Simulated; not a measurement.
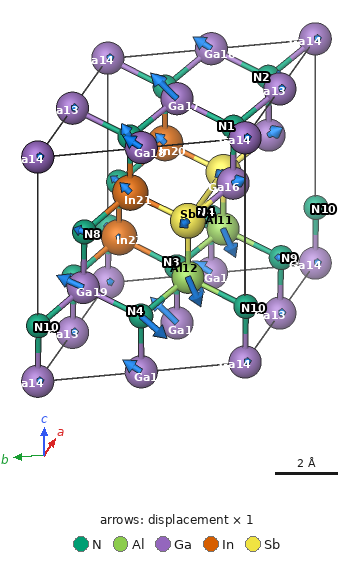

This is a relaxation of a crystal of Al₂In₃Ga₇Sb₂N₁₀ (a generated structure, set up in P1) (coarse preliminary run). The starting structure is drawn; blue arrows show the displacements (the part carried along by the change of the cell is left out), at their true length.

The picture is a ball-and-stick view of the cell of the calculation, seen from a free direction.

Case: elements placed on the zinc blende lattice at random.

All numbers below come from an electronic-structure code, DFT PBE, scalar-relativistic, plane waves, PAW. Set-up: plane-wave cutoff 420 eV; k-point mesh 2 × 2 × 2; occupations gaussian; smearing width 0.1 eV; mesh shifted by (0.5, 0.5, 0.5); no spin polarisation; cell and atoms relaxed; force threshold 0.04 eV/Å; at most 50 steps.

**What did the optimiser do to the structure, and how much energy did it gain?**

The atom that moves furthest relative to the cell is an N atom (1.25 Å roughly along [−1 −3 −2]). By element the largest moves are N 1.25 Å, Ga 1.23 Å, Al 1.15 Å, In 0.50 Å, Sb 0.41 Å. The volume changes by +20.4 %, with a 6.831 → 6.514 Å (−4.7 %), b 6.831 → 8.152 Å (+19.3 %), c 8.367 → 8.374 Å (+0.1 %), α 90.0° → 86.1°, β 90.0° → 89.9°, γ 120.0° → 113.3°. Among the contacts that change: Ga–N 2.102 → 4.742 Å, Ga–N 2.059 → 4.490 Å, Ga–N 2.072 → 4.062 Å, In–N 2.101 → 3.963 Å. Near contacts open, among them: Ga–N (2.06 → 4.49 Å), Ga–N (2.07 → 4.06 Å), Ga–N (2.10 → 4.74 Å), In–N (2.10 → 3.96 Å). Bond angles that change, for instance: Sb–Ga–Sb 111.4° → 68.1°, Ga–Sb–Ga 111.4° → 69.9°, Sb–Ga–Sb 110.6° → 71.3°. The space group stays P1 (No. 1). Over 38 accepted moves (43 points after the start) the energy falls by 824 meV per atom. Largest force component: 13 eV/Å at the start, 0.017 eV/Å at the end. The pressure goes from 25.60 to 0.05 GPa. The line search rejected the trial steps at points 4, 34 of the run, counted from 0. At 3 points the geometry stayed and the basis and grid were re-selected for the new cell (energy shift of 19.6 meV per atom at most each time). The run took 5.9 min on 4 threads of Intel(R) Xeon(R) Platinum 8259CL CPU @ 2.50GHz (Skylake/Cascade Lake), on a shared host, peak memory 1.5 GiB.
